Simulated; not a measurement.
System: GeBr₂, space group P2_1/m (No. 11) (cell built by us, not taken from a database).

Starting cell:
```
CELL_PARAMETERS angstrom
7.14521 0.00000 -0.35490
0.00000 4.06639 0.00000
-1.87199 0.00000 7.36436
ATOMIC_POSITIONS crystal
Ge 0.25306 0.25000 0.98629
Ge 0.74694 0.75000 0.01371
Br 0.49830 0.25000 0.77898
Br 0.96999 0.25000 0.22243
Br 0.50170 0.75000 0.22102
Br 0.03001 0.75000 0.77757
```

How it was computed, with an electronic-structure code: harmonic phonon frequencies at the irreducible points of a q mesh with atoms at rest in the given cell, q in fractions of the reciprocal cell vectors, no long-range term at q = 0, imaginary frequencies are negative, the first points where there are many; plane waves with PAW datasets. Level: PBE, no spin polarisation.

wave cutoff 420 eV; k mesh 4×8×4; occupations fixed; pressure 0 GPa; phonon method linear response; q mesh 1×2×1.

Describe the result: the phonon frequencies at several wave vectors (in fractions of the reciprocal vectors of the given cell).

Imaginary modes appear at (0 −0.5 0), the softest at 14.7i cm⁻¹, so the structure is dynamically unstable. The highest mode among the wave vectors computed lies at 194.9 cm⁻¹, at (0 0 0) (at the zone centre itself the field of polar modes is left out).

```csv
at,frequency (cm⁻¹)
(0 0 0),0.0
(0 0 0),0.0
(0 0 0),0.0
(0 0 0),13.7
(0 0 0),40.8
(0 0 0),48.0
(0 0 0),49.0
(0 0 0),55.9
(0 0 0),56.7
(0 0 0),77.1
(0 0 0),91.6
(0 0 0),93.7
(0 0 0),96.7
(0 0 0),113.2
(0 0 0),120.1
(0 0 0),131.7
(0 0 0),184.5
(0 0 0),194.9
(0 -0.5 0),-14.7
(0 -0.5 0),-14.7
(0 -0.5 0),49.0
(0 -0.5 0),49.0
(0 -0.5 0),63.2
(0 -0.5 0),63.2
(0 -0.5 0),74.3
(0 -0.5 0),74.3
(0 -0.5 0),78.0
(0 -0.5 0),78.0
(0 -0.5 0),89.1
(0 -0.5 0),89.1
(0 -0.5 0),109.6
(0 -0.5 0),109.6
(0 -0.5 0),146.4
(0 -0.5 0),146.4
(0 -0.5 0),160.4
(0 -0.5 0),160.4
```

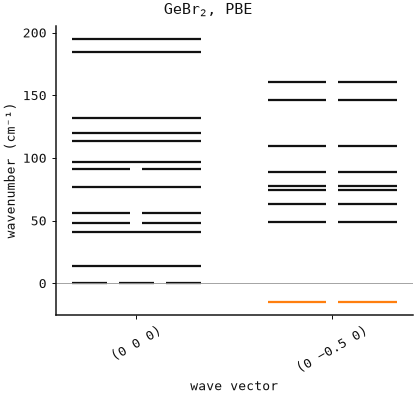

Imaginary frequencies are drawn as negative.

Keep in mind: vibrations at or below zero.

Time and hardware: a run of the PBE phonon calculation behind this took 5.8 min of wall time on 4 threads of Arm Neoverse V2, with a peak memory of 2.4 GiB. Command: `dft run input.yaml --threads 4 --pin off --max-ram 8192MiB --backend cpu --events-out ev --progress --plain --runs-dir out`. The host was shared with other jobs. The program was a development build.
